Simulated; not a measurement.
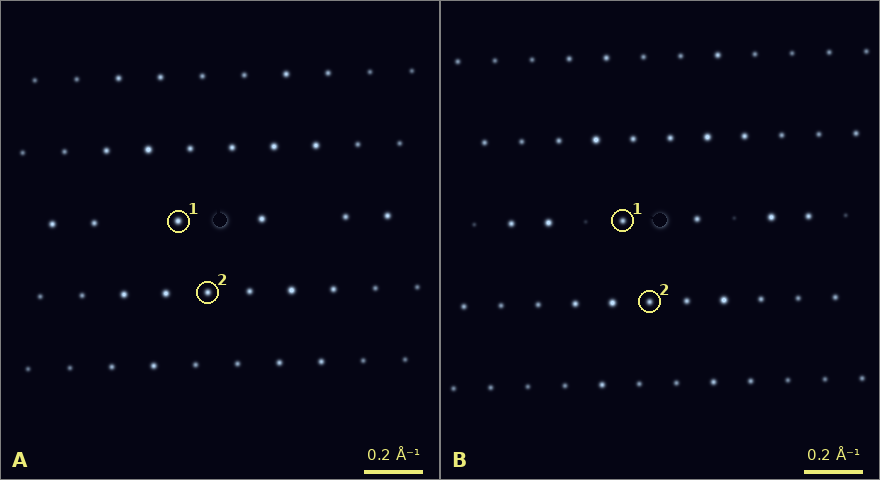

Kinematic electron diffraction patterns (120 kV, B = 0.5 Å², same scale) along [1-10] of the run's own cell, for the start and the end of one relaxation of Ca2Bi with DFT PBE, scalar-relativistic, plane waves, PAW. k mesh 12×12×12. The start is a generated model structure, and the relaxation ends in the nearest stationary point of its symmetry, not necessarily the ground state. Spot 1 is -1 -1 -1 and spot 2 is 0 0 -1 in both.

Start structure:

```yaml
crystal:
  lattice:
    - [2.04536, 1.18089, 7.78826]
    - [-2.04536, 1.18089, 7.78826]
    - [0.00000, -2.36178, 7.78826]
  atoms:
    - { symbol: Ca, position: [0.23698, 0.23698, 0.23698] }
    - { symbol: Ca, position: [0.42958, 0.42958, 0.42958] }
    - { symbol: Bi, position: [0.00014, 0.00014, 0.00014] }
```

**Which pattern belongs to the start structure, and which to the relaxed one?**

B is the start: its cell gives d(1) = 7.788 Å, d(2) = 3.503 Å and an angle of 81.4°. A is the relaxed structure, with d(1) = 6.905 Å (-11.3 %), d(2) = 3.940 Å (+12.5 %) and 79.0°.

**Name reflections whose intensity changes strongly on relaxation.**

3 3 3 goes from 82 to 32 % of the strongest spot; 1 1 1 goes from 36 to 74 % of the strongest spot; 2 2 4 goes from 11 to 21 % of the strongest spot.

**Summarise the relaxation behind the change.**

The volume changed by +13.8 % to 42.81 Å³ an atom; with the mean shift removed, the atoms moved by up to 0.24 Å relative to the cell; the space group stayed R3m (No. 160); the free energy fell by 41 meV an atom. Relaxed cell: a = 7.406 Å, b = 7.406 Å, c = 7.406 Å, α = 36.47°, β = 36.47°, γ = 36.47°.

Timing: the PBE cell relaxation behind this (3 atoms in its input) took 5 min of wall time on one thread of Intel Xeon 6975P-C (Granite Rapids), with a peak memory of 0.74 GiB. Launch command: `dft run input.yaml --threads 1 --pin off --max-ram 2560MiB --backend cpu --events-out ev --progress --plain --runs-dir out`. The host was shared with other jobs. The program was a development build.
